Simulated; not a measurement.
## Two runs on AgBiS2

System: AgBiS2 (4 atoms in the cell).
Method of run A: DFT, PBE, plane waves, PAW, no spin polarisation.

The structure is a generated one, with these elements put on the sites of a known structure type; it need not be a known phase. Text and figures count atoms from 1; the logs count them from 0 in places.

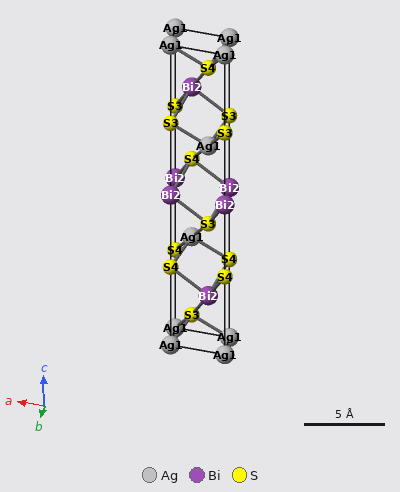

Fig. 1: The structure (ball-and-stick view of the cell 3 times as large as that of the calculation, set on its symmetry axes, seen at an oblique angle; atoms are numbered from 1 in the order of the input). Near neighbours in the crystal (not all of them lie inside the picture): Ag has 6 S at 2.76 Å; Bi has 6 S at 2.98 Å; S has 3 Ag at 2.76 Å and 3 Bi at 2.98 Å.

**Input, run A**
```yaml
crystal:
  lattice:
    - [1.214892, -3.912576, 0.0]
    - [0.0, 2.144898, -3.490508]
    - [5.692836, 3.912576, 0.0]
  atoms:
    - { symbol: Ag, position: [0.0, 0.0, 0.0] }
    - { symbol: Bi, position: [0.5, 0.5, 0.5] }
    - { symbol: S, position: [0.26, 0.74, 0.78] }
    - { symbol: S, position: [0.74, 0.26, 0.22] }
  symmetry: { tolerance: 0.0003 }
kpoints:
  mp_grid: { grid: [5, 5, 5], shift: [0.5, 0.5, 0.5] }
magnetization:
  spin_polarized: false
scf:
  occupations: { method: fermi_dirac }
hamiltonian:
  pseudopotentials: { kind: paw }
  xc: pbe
basis:
  ecutwfc: 420
output:
  forces: true
  stress: true
  eigenvalues: true
```

Launched with:
```bash
dft run input.yaml --threads 1 --pin off --max-ram 2560MiB --backend cpu --events-out ev --progress --plain --runs-dir out
```

Hardware: 1 thread of AMD EPYC (Zen 5), 64 GiB of memory available, shared host.

**Output, shortened to warnings, some set-up lines, iterations and results (run A)**
```
Warning: crystal.lattice misses the space group found at crystal.symmetry.tolerance 3.0e-4 in a digit that the deck types, which is why this is a warning: making the lattice exact moves one of its numbers by a whole unit of that number's last typed decimal, or more. The operation that it misses by the most changes a squared length by the fraction 5.91e-6. The run uses the lattice that is a …
Warning: crystal.symmetry: narrowed to the stabiliser of the k-point mesh — unitary ops 12 → 4; excluded 8 operations that carry a point of the 5×5×5 mesh (shift [0.5, 0.5, 0.5]) off the mesh (the run samples exactly the mesh kpoints.mp_grid names, as under crystal.symmetry.detect: false, and its converged state has the mesh's symmetry, not the crystal's; ε∞, the Born charges and the force …
Basis set: ecut = 420 eV, 1845 PW (Γ), exchange–correlation on 60×60×96 points (8 copies of the dense FFT grid, shifted against one another)
Symmetry: 4 space group operations
k-points: 39 of 125
Initial density: superposition of atomic densities (neutral atoms: chi_scale 0, normalization atom), corrected by the library's trained network
[...]
SCF iter   1: F=—  HF=-21791.980320 eV  |F-HF|=—  |Δ(HF+E_count)|=         —  Δρ=1.70e-3  dr2=3.62e-3  ethr=1.77e-3  ⟨swp⟩=6.0  Hψ=4378  notcnv=0
SCF iter   2: F=—  HF=-21791.981541 eV  |F-HF|=—  |Δ(HF+E_count)|=   1.22e-3  Δρ=8.86e-4  dr2=7.62e-4  ethr=7.87e-6  ⟨swp⟩=2.7  Hψ=2353  notcnv=0
SCF iter   3: F=—  HF=-21791.981536 eV  |F-HF|=—  |Δ(HF+E_count)|=   5.58e-6  Δρ=1.43e-4  dr2=2.43e-5  ethr=1.66e-6  ⟨swp⟩=2.1  Hψ=1525  notcnv=0
SCF iter   4: F=—  HF=-21791.981484 eV  |F-HF|=—  |Δ(HF+E_count)|=   5.15e-5  Δρ=4.63e-5  dr2=2.20e-6  ethr=5.29e-8  ⟨swp⟩=2.1  Hψ=1823  notcnv=0
SCF iter   5: F=—  HF=-21791.981485 eV  |F-HF|=—  |Δ(HF+E_count)|=   8.41e-7  Δρ=1.94e-5  dr2=3.34e-7  ethr=4.77e-9  ⟨swp⟩=2.1  Hψ=1713  notcnv=0
SCF iter   6: F=-21791.981485 eV  HF=-21791.981485 eV  |F-HF|=3.25e-9  |Δ(HF+E_count)|=   1.87e-7  Δρ=4.15e-6  dr2=1.73e-8  ethr=2.17e-10  ⟨swp⟩=6.3  Hψ=4985  notcnv=0
SCF 1 converged in 6 iterations: F = -21791.981485 eV  dr2 = 1.73e-8
SCF converged after 6 iterations
Free energy (F): -21791.981485 eV
Harris-Foulkes:  -21791.981485 eV  (|F-HF|=3.25e-9)
Internal energy: -21791.979854 eV  (E = F + TS)
E sigma→0 (E₀):  -21791.980669 eV
Entropy (-TS):   -0.001632 eV (-0.408 meV/atom)
Fermi energy:    9.439322 eV
--- Per-component energies (eV) ---
  E_band       = -457.905676
  E_kinetic    = 1036.023914
  E_local      = -4958.982611  (includes V_loc(G=0)·N_el)
  E_nonlocal   = 701.666265
  E_hartree    = 2011.772514
  E_xc         = -527.687047
  E_vxc        = -550.139369  (∫ρ·V_xc dr)
  E_paw        = -15767.003232  (= ΣΔE_a)
  E_vpaw       = -710.026850  (= ΣTr[D̂ρ^β])
  E_aug_tail   = -0.000105  (compensation charges beyond the density's cutoff)
  E_ewald      = -4287.769552
  E_smearing   = -0.001632  (= −TS)
  E_closure    = -0.000000  (closes the sum)
  Σ components = -21791.981485   (vs F -21791.981485, Δ=0.00e0)
--- Forces (eV/Å), atoms counted from 1 ---
  atom   1  Ag     0.00000000     0.00000000     0.00000000
  atom   2  Bi     0.00000000    -0.00000000     0.00000000
  atom   3  S     -0.89473228    -0.26447211    -0.17748179
  atom   4  S      0.89473228     0.26447211     0.17748179
  max |Σ_I F_I| component: 1.11e-16 eV/Å
--- Stress (GPa, compression-positive) ---
       -4.727169      -0.617481      -0.208925
       -0.617481      -3.801612       0.075338
       -0.208925       0.075338      -3.339336
  P = ⅓ Tr σ = -3.9560 GPa (-39.560 kbar)
```

For run B the input was changed thus:
```diff
-  mp_grid: { grid: [5, 5, 5], shift: [0.5, 0.5, 0.5] }
+  mp_grid: { grid: [5, 5, 5], shift: [0, 0, 0] }
```

What does this change do to the results?

The free energy of run B is 12.0 meV per atom higher, which measures how much it depends on this numerical setting. The number of SCF iterations is the same. The irreducible k-points go from 39 to 19.

**Output, shortened to warnings, some set-up lines, iterations and results (run B)**
```
Warning: crystal.lattice misses the space group found at crystal.symmetry.tolerance 3.0e-4 in a digit that the deck types, which is why this is a warning: making the lattice exact moves one of its numbers by a whole unit of that number's last typed decimal, or more. The operation that it misses by the most changes a squared length by the fraction 5.91e-6. The run uses the lattice that is a …
Basis set: ecut = 420 eV, 1845 PW (Γ), exchange–correlation on 60×60×96 points (8 copies of the dense FFT grid, shifted against one another)
Symmetry: 12 space group operations
k-points: 19 of 125
Initial density: superposition of atomic densities (neutral atoms: chi_scale 0, normalization atom), corrected by the library's trained network
[...]
SCF iter   1: F=—  HF=-21791.933141 eV  |F-HF|=—  |Δ(HF+E_count)|=         —  Δρ=1.72e-3  dr2=8.34e-3  ethr=1.77e-3  ⟨swp⟩=6.2  Hψ=2180  notcnv=0
SCF iter   2: F=—  HF=-21791.933735 eV  |F-HF|=—  |Δ(HF+E_count)|=   5.94e-4  Δρ=7.96e-4  dr2=1.47e-3  ethr=1.81e-5  ⟨swp⟩=2.0  Hψ=832  notcnv=0
SCF iter   3: F=—  HF=-21791.933661 eV  |F-HF|=—  |Δ(HF+E_count)|=   7.41e-5  Δρ=1.97e-4  dr2=4.90e-5  ethr=3.19e-6  ⟨swp⟩=2.4  Hψ=733  notcnv=0
SCF iter   4: F=—  HF=-21791.933640 eV  |F-HF|=—  |Δ(HF+E_count)|=   2.07e-5  Δρ=5.03e-5  dr2=2.47e-6  ethr=1.07e-7  ⟨swp⟩=2.5  Hψ=899  notcnv=0
SCF iter   5: F=—  HF=-21791.933641 eV  |F-HF|=—  |Δ(HF+E_count)|=   1.06e-6  Δρ=1.39e-5  dr2=1.69e-7  ethr=5.38e-9  ⟨swp⟩=2.1  Hψ=811  notcnv=0
SCF iter   6: F=-21791.933641 eV  HF=-21791.933641 eV  |F-HF|=3.41e-9  |Δ(HF+E_count)|=   1.25e-7  Δρ=2.34e-6  dr2=6.33e-9  ethr=2.17e-10  ⟨swp⟩=6.1  Hψ=2389  notcnv=0
SCF 1 converged in 6 iterations: F = -21791.933641 eV  dr2 = 6.33e-9
SCF converged after 6 iterations
Free energy (F): -21791.933641 eV
Harris-Foulkes:  -21791.933641 eV  (|F-HF|=3.41e-9)
Internal energy: -21791.927611 eV  (E = F + TS)
E sigma→0 (E₀):  -21791.930626 eV
Entropy (-TS):   -0.006031 eV (-1.508 meV/atom)
Fermi energy:    9.376821 eV
--- Per-component energies (eV) ---
  E_band       = -457.495592
  E_kinetic    = 1036.273256
  E_local      = -4959.533604  (includes V_loc(G=0)·N_el)
  E_nonlocal   = 701.732244
  E_hartree    = 2012.178880
  E_xc         = -527.730967
  E_vxc        = -550.191881  (∫ρ·V_xc dr)
  E_paw        = -15767.077762  (= ΣΔE_a)
  E_vpaw       = -710.134851  (= ΣTr[D̂ρ^β])
  E_aug_tail   = -0.000105  (compensation charges beyond the density's cutoff)
  E_ewald      = -4287.769552
  E_smearing   = -0.006031  (= −TS)
  E_closure    = 0.000000  (closes the sum)
  Σ components = -21791.933641   (vs F -21791.933641, Δ=0.00e0)
--- Forces (eV/Å), atoms counted from 1 ---
  atom   1  Ag     0.00000000     0.00000000    -0.00000000
  atom   2  Bi     0.00000000    -0.00000000     0.00000000
  atom   3  S     -0.88492955    -0.27477854    -0.16885046
  atom   4  S      0.88492955     0.27477854     0.16885046
  max |Σ_I F_I| component: 5.55e-17 eV/Å
--- Stress (GPa, compression-positive) ---
       -4.813948      -0.499074      -0.306679
       -0.499074      -3.361636      -0.095227
       -0.306679      -0.095227      -3.265186
  P = ⅓ Tr σ = -3.8136 GPa (-38.136 kbar)
```

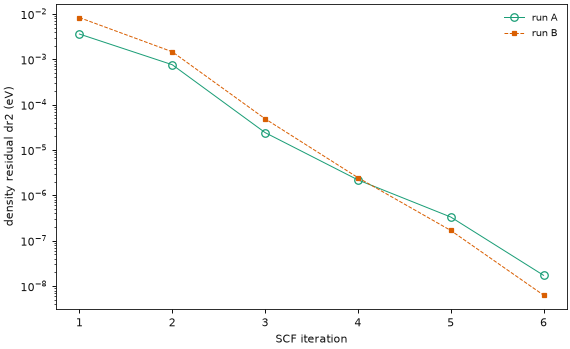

Fig. 2: Convergence of the two runs: density residual dr2 against the SCF iteration. Run A takes 6 iterations in all, and run B takes 6.

**The two runs side by side**

| quantity | run A | run B |
| --- | --- | --- |
| outcome | converged | converged |
| free energy per atom (eV) | −5447.9954 | −5447.9834 |
| energy per atom, smearing taken to zero (eV) | −5447.9952 | −5447.9827 |
| pressure (GPa) | −3.96 | −3.81 |
| largest force (eV/Å) | 0.950 | 0.942 |
| SCF iterations | 6 | 6 |
| irreducible k-points | 39 | 19 |
| plane waves at Γ | 1845 | 1845 |
| wall time (shared host) | 2 s | 1.1 s |

For both runs: Spin–orbit coupling is left out, which matters for Bi. For run A: Warnings: the structure was made exactly symmetric; the k-point mesh lowers the symmetry that the run can use. For run B: Warnings: the structure was made exactly symmetric.
